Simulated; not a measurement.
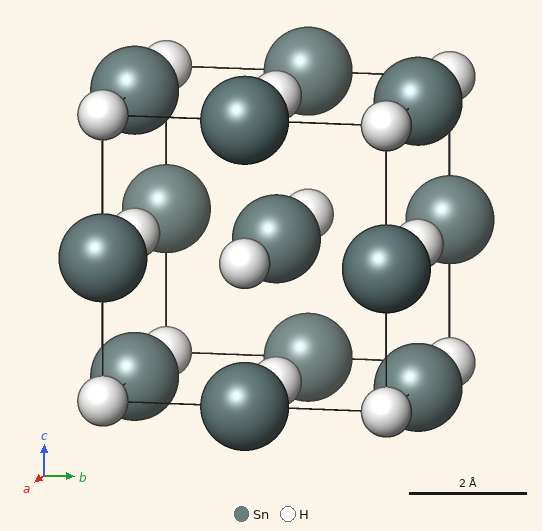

Structure drawing (spheres-only), viewed slightly off an axis. Atoms at the boundary of the conventional unit cell (the box) are drawn once for each face, edge or corner they touch. Cell: a = 5.00 Å, b = 5.00 Å, c = 5.00 Å, α = 90.00°, β = 90.00°, γ = 90.00°.

It goes back to a random cell made by a generator, so it need not be a real form of the compound. Earlier steps of the study may have refined or changed the cell and positions. An electronic-structure calculation with the program was run on it.

State composition, symmetry and coordination.

Answer. Its composition is SnH. The structure has Fm-3m (No. 225) symmetry and a face-centred cubic lattice. It belongs to the family called rock salt (NaCl type). Atoms per cell: 8 (4 Sn, 4 H).

Level of theory and settings: DFT PBE, scalar-relativistic, plane waves, PAW, a cutoff energy of 420 eV, k-points about 0.11 Å⁻¹ apart, Gaussian smearing of 0.1 eV, no spin polarisation.

How large a gap does the method give, if there is one?

Answer. No gap: in this calculation bands cross the Fermi level.

Predict the Bader charges.

Answer. Sn +0.44 e; H -0.44 e.

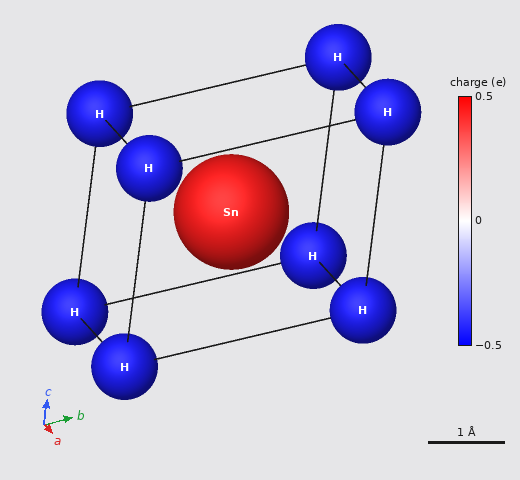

The atoms coloured by those charges. The run's cell of 2 atoms is drawn, so axes and origin can differ from the first picture.

Are forces and stress small enough to call this relaxed?

Answer. Yes. All forces vanish to within 0.01 eV/Å. The pressure is 0.0 GPa, close to zero.

The PBE single point behind this (2 atoms in its input) took 12 s of wall time on one thread of Intel Xeon 6975P-C (Granite Rapids), with a peak memory of 0.42 GiB. Command: `dft run input.yaml --threads 1 --pin off --max-ram 2560MiB --backend cpu --events-out ev --progress --plain --runs-dir out`. The host was shared, so the time is rough. The program was a development build.
